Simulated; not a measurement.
Geometry relaxation, with input and output: ZrC4

ZrC4 (Pm-3m, 5 atoms in the cell), computed with DFT PBE, scalar-relativistic, plane waves, PAW, no spin polarisation.

The structure was made by a generator, so it may or may not be a known phase. Figures and captions count atoms from 1; the log counts them from 0 in places.

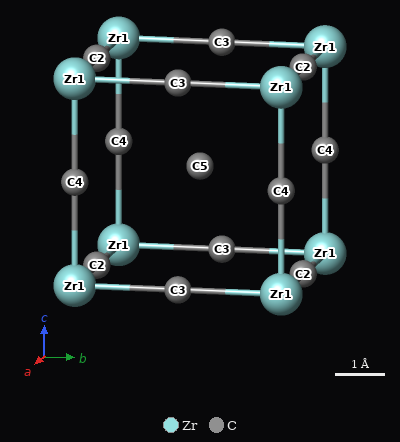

Figure 1. The input geometry (ball-and-stick view of the cell of the calculation, seen slightly off an axis; atoms are numbered from 1 in the order of the input). An atom can appear more than once, as a periodic image.

## Input
```yaml
crystal:
  lattice:
    - [4.3372579711, 0.0, 0.0]
    - [0.0, 4.3372579711, 0.0]
    - [0.0, 0.0, 4.3372579711]
  atoms:
    - { symbol: Zr, position: [0.0, 0.0, 0.0] }
    - { symbol: C, position: [0.5, 0.0, 0.0] }
    - { symbol: C, position: [0.0, 0.5, 0.0] }
    - { symbol: C, position: [0.0, 0.0, 0.5] }
    - { symbol: C, position: [0.5, 0.5, 0.5] }
basis:
  ecutwfc: 420
kpoints:
  mp_grid: { grid: [10, 10, 10] }
hamiltonian:
  xc: pbe
scf:
  occupations: { method: gaussian, width: 0.1 }
output:
  forces: true
  stress: true
  eigenvalues: true
  write_density: true
  write_potential: true
  elf: true
  volumetric_format: npy
relax:
  adjacent_minimum: "off"
  f_tol: 0.01
  max_steps: 80
  cell: { stress_tol: 0.05 }
```

Launched with:
```bash
dft run input.yaml --threads 1 --pin off --max-ram 2560MiB --backend cpu --events-out ev --progress --plain --runs-dir out
```

## The program's output
```
Engine: dft, aarch64-unknown-linux-gnu
Pseudopotentials: kind: paw
Pseudopotential: Zr, paw, valence charge 12, recommended cutoff 420 eV (normal), Zr.paw
Pseudopotential: C, paw, valence charge 4, recommended cutoff 420 eV (normal), C.paw
Functional definition: PBE
  parameter kappa = 0.804
  parameter beta = 0.06672455060314922
  exchange = pbe_x(kappa = kappa, mu = beta*pi^2/3)
  correlation = pbe_c(beta = beta)
Crystal: 5 atoms, lattice volume = 81.592 Å³
Basis set: ecut = 420 eV, 1575 PW (Γ), exchange–correlation on 60×60×60 points (8 copies of the dense FFT grid, shifted against one another)
Bands: 19, of which v1, the nominal top of the filled ones, is band 14 counted from 1 (13 counted from 0)
Symmetry: 48 space group operations
Space group: Pm-3m (ITA 221), of the structure as read, at distance tolerance 4.3e-5 Å
k-points: 56 of 1000
Non-local potential: Zr, projectors of the file, l = 0: 3, l = 1: 2, l = 2: 2, l = 3: 2
Non-local potential: C, projectors of the file, l = 0: 2, l = 1: 2, l = 2: 1
PAW form: soft (Blöchl's): semilocal exchange-correlation on the pseudo side does not see the compensation charge
PAW one-centre angular grid: Zr, 590 points (default); XC on 64 Gauss nodes
PAW one-centre angular grid: C, 110 points (default); XC on 64 Gauss nodes
Initial density: superposition of atomic densities (neutral atoms: chi_scale 0, normalization atom), corrected by the library's trained network
Initial wavefunctions: pseudopotential atomic-orbital guess
Functional: x = pbe(κ = 0.804, μ = 0.2195149727645171), c = pbe(β = 0.06672455060314922)
SCF iter   1: F=—  HF=-5169.506984 eV  |F-HF|=—  |Δ(HF+E_count)|=         —  Δρ=5.93e-3  dr2=4.27e-2  ethr=1.77e-3  ⟨swp⟩=4.2  Hψ=4341  notcnv=0
preconditioner: auto → Kerker (q_TF=auto, 2.283 Å⁻¹)  [metal: Δε(μ)=0.025 eV  Ē_g=5.415 eV  σ=0.100 eV  W_gap=0.14  n_scr=18 (ndim 8)  ℏωp=18.4 eV  f_vac=0.000  D(μ)=4.20/eV (n_scr^D=32)]
SCF iter   2: F=—  HF=-5169.503985 eV  |F-HF|=—  |Δ(HF+E_count)|=   3.00e-3  Δρ=2.86e-3  dr2=9.15e-3  ethr=1.53e-4  ⟨swp⟩=1.0  Hψ=1512  notcnv=0
SCF iter   3: F=—  HF=-5169.503514 eV  |F-HF|=—  |Δ(HF+E_count)|=   4.72e-4  Δρ=4.81e-4  dr2=1.07e-4  ethr=3.27e-5  ⟨swp⟩=1.7  Hψ=1268  notcnv=0  defer=1
SCF iter   4: F=—  HF=-5169.503579 eV  |F-HF|=—  |Δ(HF+E_count)|=   6.55e-5  Δρ=1.48e-4  dr2=1.30e-5  ethr=3.83e-7  ⟨swp⟩=2.8  Hψ=1716  notcnv=0  defer=1
SCF iter   5: F=—  HF=-5169.503822 eV  |F-HF|=—  |Δ(HF+E_count)|=   2.43e-4  Δρ=2.28e-5  dr2=3.12e-7  ethr=4.65e-8  ⟨swp⟩=2.0  Hψ=1556  notcnv=0  defer=1
SCF iter   6: F=-5169.503823 eV  HF=-5169.503823 eV  |F-HF|=1.82e-8  |Δ(HF+E_count)|=   4.50e-7  Δρ=4.46e-6  dr2=2.12e-8  ethr=3.57e-10  ⟨swp⟩=9.5  Hψ=7069  notcnv=0
SCF 1 converged in 6 iterations: F = -5169.503823 eV  dr2 = 2.12e-8
  greatest PAW one-centre occupation: 0.996 electrons in one spin orbital (limit 2), on the Zr atom at site 0 (counted from 0), in its partial waves of l = 0
relax step   1: F+E_penalty+E_count = -5169.50382260 eV  Δ(F+E_penalty+E_count) = +0.000e0 eV  max|allowed force component| = 4.727e-30 eV/Å  Δτ_max = 0.0000 Å  P = -0.943 GPa  Ω = 81.592 Å³  (6 SCF iters, dr2 threshold 1.00e-7 eV, accepted)
Crystal: 5 atoms, lattice volume = 80.641 Å³
Initial density: handed on by an earlier stage of this run
Initial wavefunctions: those handed on with the density
iter 1 solved again at ethr=1.18e-4 eV; its pass at ethr=3.10e-3 eV (dr2=3.29e-2 eV) is discarded
SCF iter   1: F=—  HF=-5169.510315 eV  |F-HF|=—  |Δ(HF+E_count)|=         —  Δρ=3.92e-3  dr2=3.28e-2  ethr=1.18e-4  ⟨swp⟩=1.0  Hψ=5389  notcnv=0
preconditioner: auto → Kerker (q_TF=auto, 2.287 Å⁻¹)  [metal: Δε(μ)=0.019 eV  Ē_g=5.450 eV  σ=0.100 eV  W_gap=0.10  n_scr=18 (ndim 8)  ℏωp=18.5 eV  f_vac=0.000  D(μ)=4.14/eV (n_scr^D=32)]
SCF iter   2: F=—  HF=-5169.508192 eV  |F-HF|=—  |Δ(HF+E_count)|=   2.12e-3  Δρ=1.80e-3  dr2=7.19e-3  ethr=1.17e-4  ⟨swp⟩=1.0  Hψ=1064  notcnv=0
SCF iter   3: F=—  HF=-5169.507593 eV  |F-HF|=—  |Δ(HF+E_count)|=   5.99e-4  Δρ=2.12e-4  dr2=4.39e-5  ethr=2.57e-5  ⟨swp⟩=1.3  Hψ=1083  notcnv=0
SCF iter   4: F=—  HF=-5169.507822 eV  |F-HF|=—  |Δ(HF+E_count)|=   2.29e-4  Δρ=7.07e-5  dr2=7.85e-6  ethr=1.57e-7  ⟨swp⟩=2.0  Hψ=1573  notcnv=0
iter 5 did not close the SCF: its close was put off for the readings that it lacked (scf_convergence_deferred on its scf_iter line)
SCF iter   5: F=-5169.507823 eV  HF=-5169.507823 eV  |F-HF|=1.22e-7  |Δ(HF+E_count)|=   7.16e-7  Δρ=1.55e-5  dr2=3.10e-7  ethr=2.80e-8  ⟨swp⟩=1.4  Hψ=1089  notcnv=0
SCF iter   6: F=-5169.507823 eV  HF=-5169.507823 eV  |F-HF|=4.99e-9  |Δ(HF+E_count)|=   2.02e-7  Δρ=5.95e-6  dr2=4.33e-8  ethr=1.11e-9  ⟨swp⟩=6.1  Hψ=6433  notcnv=0
SCF 2 converged in 6 iterations: F = -5169.507823 eV  dr2 = 4.33e-8
relax step   2: F+E_penalty+E_count = -5169.50782299 eV  Δ(F+E_penalty+E_count) = -4.000e-3 eV  max|allowed force component| = 1.328e-30 eV/Å  Δτ_max = 0.0000 Å  P = +0.024 GPa  Ω = 80.641 Å³  energy of the carried Pulay correction = +1.249e-3 eV  (6 SCF iters, dr2 threshold 5.00e-7 eV, accepted)
Initial wavefunctions: pseudopotential atomic-orbital guess (no wavefunctions were taken with the density)
iter 1 solved again at ethr=1.33e-7 eV; its pass at ethr=3.10e-3 eV (dr2=3.73e-5 eV) is discarded
SCF iter   1: F=—  HF=-5169.506414 eV  |F-HF|=—  |Δ(HF+E_count)|=         —  Δρ=3.42e-5  dr2=1.57e-7  ethr=1.33e-7  ⟨swp⟩=3.0  Hψ=7456  notcnv=0
preconditioner: auto → Kerker (q_TF=auto, 2.287 Å⁻¹)  [metal: Δε(μ)=0.006 eV  Ē_g=5.430 eV  σ=0.100 eV  W_gap=0.03  n_scr=18 (ndim 8)  ℏωp=18.5 eV  f_vac=0.000  D(μ)=4.40/eV (n_scr^D=32)]
SCF iter   2: F=—  HF=-5169.506626 eV  |F-HF|=—  |Δ(HF+E_count)|=   2.12e-4  Δρ=1.75e-5  dr2=4.08e-8  ethr=5.62e-10  ⟨swp⟩=2.1  Hψ=1852  notcnv=0
SCF iter   3: F=—  HF=-5169.506627 eV  |F-HF|=—  |Δ(HF+E_count)|=   1.76e-7  Δρ=3.75e-6  dr2=4.18e-9  ethr=1.46e-10  ⟨swp⟩=2.0  Hψ=1621  notcnv=0
SCF iter   4: F=—  HF=-5169.506627 eV  |F-HF|=—  |Δ(HF+E_count)|=   9.28e-9  Δρ=9.46e-7  dr2=8.61e-10  ethr=1.49e-11  ⟨swp⟩=2.0  Hψ=1585  notcnv=0
iter 5 did not close the SCF: its close was put off for the readings that it lacked (scf_convergence_deferred on its scf_iter line)
SCF iter   5: F=-5169.506627 eV  HF=-5169.506627 eV  |F-HF|=3.00e-11  |Δ(HF+E_count)|=  9.95e-10  Δρ=1.85e-7  dr2=3.55e-11  ethr=3.07e-12  ⟨swp⟩=2.0  Hψ=1588  notcnv=0
SCF iter   6: F=-5169.506627 eV  HF=-5169.506627 eV  |F-HF|=0.00e0  |Δ(HF+E_count)|=  4.73e-11  Δρ=4.10e-8  dr2=4.66e-13  ethr=1.00e-12  ⟨swp⟩=4.0  Hψ=4715  notcnv=0
SCF 3 converged in 6 iterations: F = -5169.506627 eV  dr2 = 4.66e-13
relax step   3: F+E_penalty+E_count = -5169.50662667 eV  Δ(F+E_penalty+E_count) = +1.196e-3 eV  max|allowed force component| = 7.494e-31 eV/Å  Δτ_max = 0.0000 Å  P = +0.008 GPa  Ω = 80.641 Å³  stress off target by 7.71e-3 GPa  SCF on the basis re-selected at this cell (its energy is not comparable with the rows above)  (6 SCF iters)
```

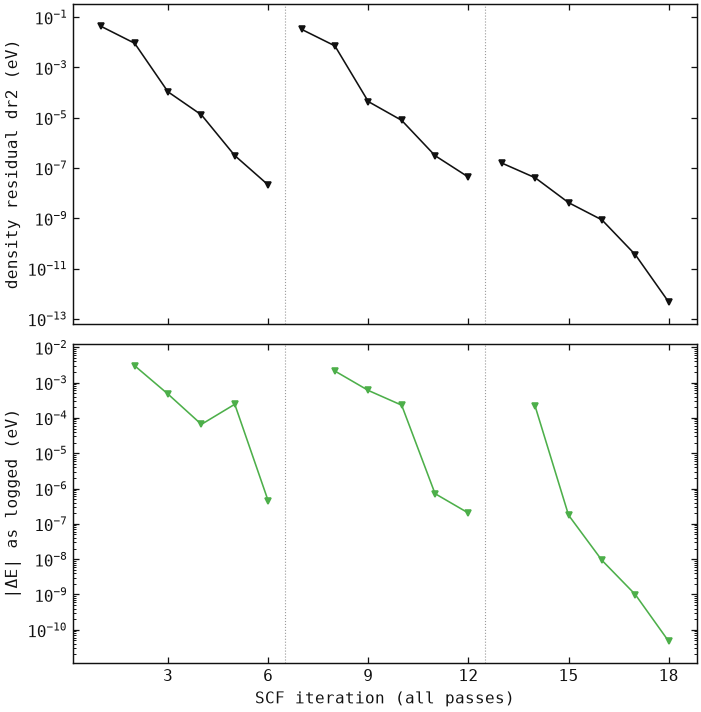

Figure 2. Convergence of the self-consistent field: density residual dr2 and size of the energy change against the SCF iteration. The dotted lines part the SCF passes of the relaxation: geometry steps, rejected trials and re-solves on a re-selected basis. The passes take 6, 6 and 6 iterations.

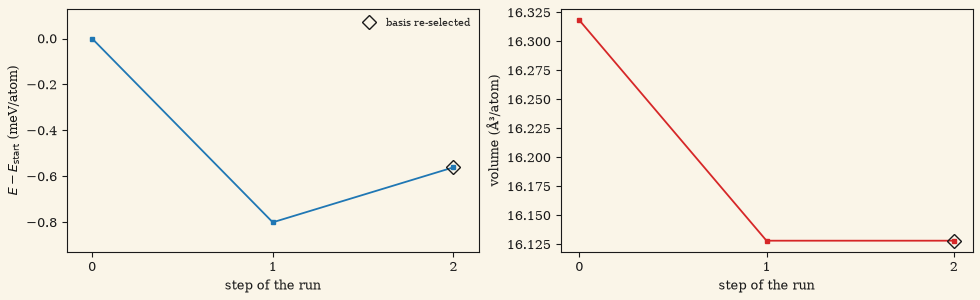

Figure 3. Progress of the relaxation, step by step (the first geometry is step 0 here and step 1 in the log). Over 1 geometry step the energy falls by 0.8 meV per atom. All forces vanish by symmetry, so only the cell relaxes. Pressure: −0.94 GPa at the start and 0.01 GPa at the end. The atoms keep their places relative to the cell (all moves are under 0.005 Å). A last SCF at the same geometry on a re-selected plane-wave basis shifts the energy by +0.2 meV per atom.

```
basis re-selected at this cell: Δ(F+E_penalty+E_count) = +1.196e-3 eV, ΔP = -0.017 GPa vs the last step (what re-selecting the basis moved, of the pressure what is left beyond the Pulay correction that the steps carried, after the strain that the cell walked since its last selection, with what the two solves' SCF thresholds leave and, on support functions, any second-order correction that the steps lacked; it is no measure of the basis error at this ecutwfc). This SCF's stress stands 7.71e-3 GPa from its target on what of the cell is left free (relax.cell.stress_tol is 5.00e-2 GPa) and its largest allowed force component is 7.49e-31 eV/Å (relax.f_tol is 1.00e-2 eV/Å): within both
SCF converged after 6 iterations
Free energy (F): -5169.506627 eV
Harris-Foulkes:  -5169.506627 eV  (|F-HF|=0.00e0)
Internal energy: -5169.484623 eV  (E = F + TS)
E sigma→0 (E₀):  -5169.495625 eV
Entropy (-TS):   -0.022004 eV (-4.401 meV/atom)
Fermi energy:    4.842437 eV
--- Per-component energies (eV) ---
  E_band       = -198.939179
  E_kinetic    = 639.856597
  E_local      = -1425.942944  (includes V_loc(G=0)·N_el)
  E_nonlocal   = 193.761129
  E_hartree    = 450.368797
  E_xc         = -339.551935
  E_vxc        = -409.541647  (∫ρ·V_xc dr)
  E_paw        = -3343.754081  (= ΣΔE_a)
  E_vpaw       = -97.809939  (= ΣTr[D̂ρ^β])
  E_aug_tail   = 0.000031  (compensation charges beyond the density's cutoff)
  E_ewald      = -1344.222217
  E_smearing   = -0.022004  (= −TS)
  E_closure    = 0.000000  (closes the sum)
  Σ components = -5169.506627   (vs F -5169.506627, Δ=0.00e0)
--- Forces (eV/Å), atoms counted from 1 ---
  atom   1  Zr     0.00000000     0.00000000    -0.00000000
  atom   2  C      0.00000000    -0.00000000     0.00000000
  atom   3  C      0.00000000     0.00000000    -0.00000000
  atom   4  C      0.00000000    -0.00000000     0.00000000
  atom   5  C      0.00000000     0.00000000     0.00000000
  max |Σ_I F_I| component: 2.17e-30 eV/Å
--- Stress (GPa, compression-positive) ---
        0.007707       0.000000      -0.000000
        0.000000       0.007707      -0.000000
       -0.000000      -0.000000       0.007707
  P = ⅓ Tr σ = 0.0077 GPa (0.077 kbar)
--- Band table (eV; the first three rows and the last of 56) ---
  k-point 0: bands = ["-42.1625", "-20.4644", "-20.4644", "-20.4644", "-5.9654", "-3.9636", "-3.9636", "-2.8031", "3.0856", "3.0856", "3.0856", "5.7312", "5.7312", "5.7312", "5.9202", "5.9202", "5.9202", "7.1180", "7.1180"]
  k-point 1: bands = ["-42.1625", "-20.4698", "-20.4639", "-20.4639", "-5.9003", "-3.9581", "-3.9256", "-2.8392", "3.0966", "3.0966", "3.1132", "5.5233", "5.5233", "5.6428", "5.6741", "5.9059", "5.9059", "6.9097", "6.9838"]
  k-point 2: bands = ["-42.1623", "-20.4839", "-20.4628", "-20.4628", "-5.7157", "-3.9435", "-3.8736", "-2.8772", "3.1147", "3.1218", "3.1218", "5.0028", "5.1228", "5.1228", "5.5302", "5.8981", "5.8981", "6.4961", "6.8025"]
  k-point 55: bands = ["-42.1607", "-20.5096", "-20.5096", "-20.5096", "-3.6436", "-2.8851", "-2.8851", "-2.8851", "1.2482", "1.2482", "1.2482", "2.0330", "2.0330", "2.0637", "6.1084", "6.1084", "6.1084", "7.1416", "7.1416"]
--- Relaxed structure (2 steps of the walk, 2 accepted, 1 SCFs on fresh bases) ---
  F+E_penalty+E_count = -5169.50662667 eV   max|allowed force component| = 7.494e-31 eV/Å   (the final SCF, on the basis selected at the relaxed cell)
  cell:  # Å, volume = 80.6405 Å³
    - [4.320338397559502, -1.9079056976746274e-34, -6.419766481290786e-35]
    - [-1.9079056976746274e-34, 4.320338397559502, 0.0]
    - [-6.419766481290786e-35, 0.0, 4.320338397559502]
  atoms:
    - { symbol: Zr, position: [-1.0361008191919558e-35, -9.898463183351723e-36, -9.435918174783885e-36] }
    - { symbol: C, position: [0.5, -2.0999543388979825e-35, 1.202617022276378e-36] }
    - { symbol: C, position: [1.924187235642204e-35, 0.5, 3.0527970565477276e-36] }
    - { symbol: C, position: [1.184115221933664e-35, -1.406136826046226e-35, 0.5] }
    - { symbol: C, position: [0.5, 0.5, 0.5] }
```

## Trajectory as extended XYZ (Å, eV, eV/Å), 3 frames, from step=1 to step=3
```
5
Lattice="4.3373 0.0000 0.0000 0.0000 4.3373 0.0000 0.0000 0.0000 4.3373" Properties=species:S:1:pos:R:3:forces:R:3 step=1 energy=-5169.50382 pressure_GPa=-0.94
Zr    0.0000    0.0000    0.0000    0.0000   0.0000   0.0000
C     2.1686    0.0000    0.0000    0.0000   0.0000   0.0000
C     0.0000    2.1686    0.0000    0.0000   0.0000   0.0000
C     0.0000    0.0000    2.1686    0.0000   0.0000   0.0000
C     2.1686    2.1686    2.1686    0.0000   0.0000   0.0000
5
Lattice="4.3203 0.0000 0.0000 0.0000 4.3203 0.0000 0.0000 0.0000 4.3203" Properties=species:S:1:pos:R:3:forces:R:3 step=2 energy=-5169.50782 pressure_GPa=0.02
Zr    0.0000    0.0000    0.0000    0.0000   0.0000   0.0000
C     2.1602    0.0000    0.0000    0.0000   0.0000   0.0000
C     0.0000    2.1602    0.0000    0.0000   0.0000   0.0000
C     0.0000    0.0000    2.1602    0.0000   0.0000   0.0000
C     2.1602    2.1602    2.1602    0.0000   0.0000   0.0000
5
Lattice="4.3203 0.0000 0.0000 0.0000 4.3203 0.0000 0.0000 0.0000 4.3203" Properties=species:S:1:pos:R:3:forces:R:3 step=3 energy=-5169.50663 pressure_GPa=0.01
Zr    0.0000    0.0000    0.0000    0.0000   0.0000   0.0000
C     2.1602    0.0000    0.0000    0.0000   0.0000   0.0000
C     0.0000    2.1602    0.0000    0.0000   0.0000   0.0000
C     0.0000    0.0000    2.1602    0.0000   0.0000   0.0000
C     2.1602    2.1602    2.1602    0.0000   0.0000   0.0000
```

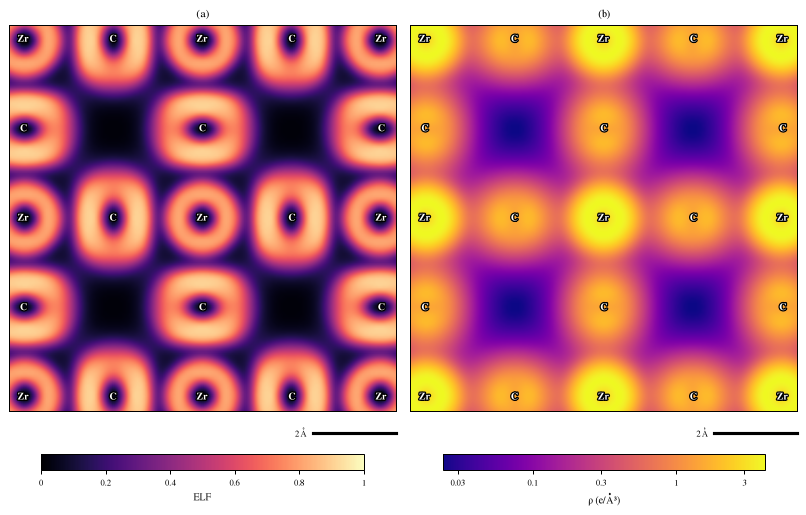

Figure 4. (a) electron localisation function; (b) valence charge density (pseudo) on the (010) plane of the conventional cell. The section cuts through Zr and C sites. Zr–C (2.16 Å): ρ at the midpoint is about 0.69 e/Å³; the ELF peaks at about 0.90 in the valence shell of C, 0.6 Å from its nucleus, and drops to about 0.30 between the two atoms. Away from the nuclei the density in this plane falls to 0.02 e/Å³ at its lowest. The strong features right at Zr lie inside the PAW spheres (semicore, d or f shells) and say nothing about bonding. The fields are those of the smooth PAW valence density.

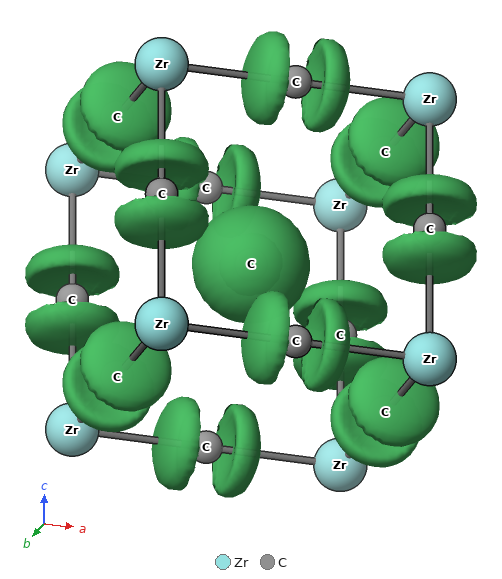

Figure 5. Isosurface of the electron localisation function at 0.8 (green), seen at an oblique angle. Only the valence region is drawn (cores and ρ < 0.01 e/Å³ removed). Sticks mark near contacts. The outline is the cell set on symmetry axes. Values along some short contacts: Zr–C (2.16 Å): the ELF peaks at about 0.90 in the valence shell of C, 0.6 Å from its nucleus, and drops to about 0.30 between the two atoms.

## Summary

| quantity | value |
| --- | --- |
| outcome | converged |
| space group (tolerance 0.01 Å) | Pm-3m (221) |
| electrons treated | 28 |
| free energy | −5169.5066 eV |
| Fermi energy | 4.842 eV |
| gap on the k-point mesh | none (metallic) |
| pressure | 0.01 GPa |
| final volume | 80.64 Å³ |
| largest force (length of the vector) at the end | under 0.001 eV/Å |
| final cell | a = 4.320 Å, b = 4.320 Å, c = 4.320 Å, α = 90.00°, β = 90.00°, γ = 90.00° |
| hardware | 1 thread of Arm Neoverse V2, 24 GiB of memory available, shared host |
| wall time | 13 s |
| peak memory | 0.38 GiB |
